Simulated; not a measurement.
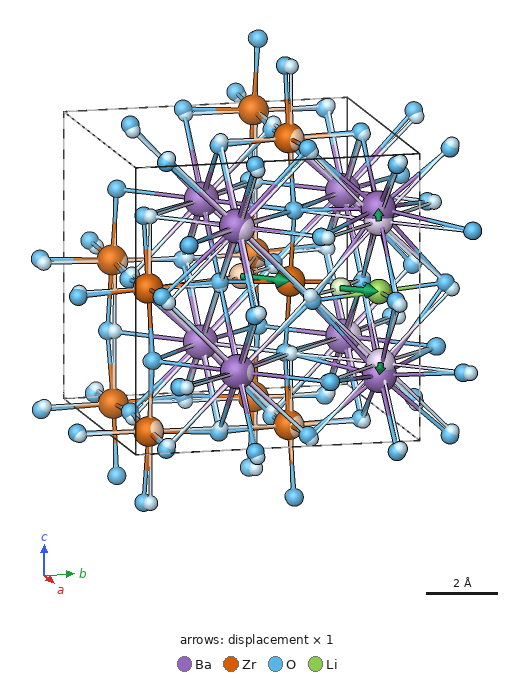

A relaxation of a defect cell of composition Ba$_{8}$Zr$_{8}$O$_{24}$Li. The starting structure is drawn faded, the final one solid; green arrows show the displacements, at their true length.

Style: ball-and-stick. Shown: the cell of the calculation (origin shifted), slightly off an axis.

All numbers below come from DFT, PBEsol, PAW, plane waves. (plane-wave cutoff 420 eV; k-point mesh 1 × 1 × 1; mesh shifted by (0.25, 0.25, 0.25); collinear spin; atoms relaxed in a fixed cell; force threshold 0.03 eV/Å; at most 80 steps)

**What did the optimiser do to the structure, and how much energy did it gain?**

Over 16 geometry steps the energy falls by 22.801 eV per cell of the calculation. The largest force component goes from 28 to 0.018 eV/Å. The atom that moves furthest is a Zr atom (1.60 Å along [1 1 0]). By element the largest moves are Zr 1.60 Å, Li 1.25 Å, Ba 0.38 Å, O 0.25 Å. The cell doesn't change. Some distances before and after: O–Zr 3.509 → 2.099 Å, O–Zr 3.482 → 2.098 Å, Li–Zr 4.291 → 2.954 Å, Li–O 3.175 → 1.970 Å. New near contacts form: Li–O (3.15 → 1.98 Å), Li–O (3.18 → 1.97 Å), O–Zr (2.65 → 2.10 Å), O–Zr (2.71 → 2.09 Å). Near contacts open: Zr–Zr (3.21 → 4.18 Å). Among the angles between lasting bonds that change: O–Li–O 168.8° → 89.8°, O–Zr–O 166.0° → 92.4°, Zr–O–Zr 127.3° → 173.9°.

Limits of the set-up: the periodic images lie only 8.4 Å apart, so the values are limited by the cell's size.

A run of the PBEsol relaxation behind this (41 atoms in its input) took 3.1 min of wall time on 8 threads of Arm Neoverse V2. Launch command: `dft run in.yaml --threads 8 --pin off --max-ram 13300MiB --runs-dir r --events-out ev --progress --plain`. The host was shared, so the time is rough. The program was a development build.
